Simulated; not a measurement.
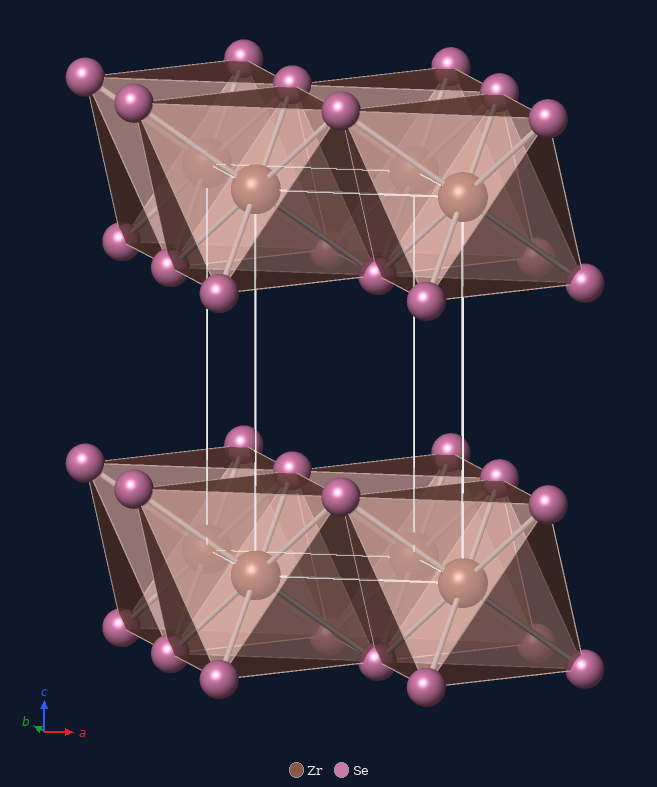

A polyhedral rendering, viewed slightly off an axis. Atoms at the boundary of the conventional unit cell (the box) are drawn once for each face, edge or corner they touch. A few atoms beyond the faces are included.

ZrSe2, space group P-3m1 (No. 164), a = 3.80 Å, b = 3.80 Å, c = 6.82 Å, α = 90.00°, β = 90.00°, γ = 120.00°.

Level of theory and settings: DFT PBE, scalar-relativistic, plane waves, PAW, a 420 eV plane-wave basis, 10×10×6 k-mesh, Gaussian smearing of 0.05 eV, no spin polarisation.

**Predict the gap.**

A semiconductor at this level, with a gap of 0.41 eV on the k-mesh (the true edges may lie between mesh points, so the gap can be somewhat smaller).

The initial geometry was a structure type known for this compound. This is the structure after a relaxation with DFT PBE, scalar-relativistic, plane waves, PAW.

Run time: the PBE cell relaxation behind this (3 atoms in its input) took 8.3 s of wall time on 2 threads of Arm Neoverse V2, with a peak memory of 0.45 GiB. The host was shared with other jobs. The program was a development build.
